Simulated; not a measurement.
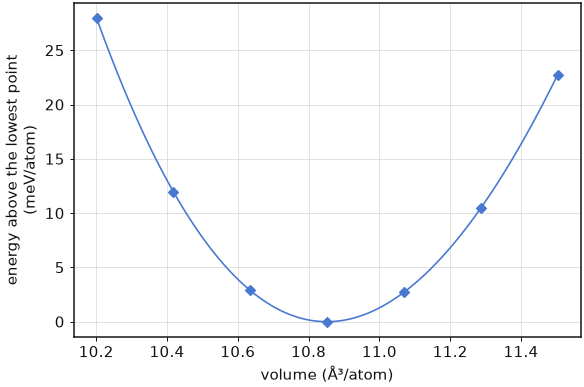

Calculation (development build): equation of state of a cubic crystal from periodic Kohn-Sham density functional theory without spin, third-order Birch-Murnaghan fit to the free energies; pressure corrected for the finite basis. Level: PBE.

structure type cubic X2O3; atoms in cell 10; space group number 224; lattice centring simple cubic; k mesh 12×12×12; occupation method Fermi–Dirac; occupation width 0.06123 eV; wave cutoff 700 eV; datasets hard PAW; density tolerance 1e−09 eV; bands 52; density cutoff ratio 4; search for lower states default.

**Figure.** Energy above the lowest point against volume for Ti₂O₃, space group Pn-3m (No. 224) (one of a set of cubic test structures, which need not be the stable phase).

A third-order Birch–Murnaghan fit gives V0 = 10.85 Å³/atom, B0 = 206 GPa and B′ = 4.3. The energy above the lowest point is 28.0 meV/atom at volume 10.20 Å³/atom and 22.7 meV/atom at 11.50 Å³/atom; the lowest computed point is at volume 10.85 Å³/atom (0.0 meV/atom), and no other minimum shows.

Caveats: cubic model structure, not the ambient form; modest k-mesh, values are not fully converged in k.
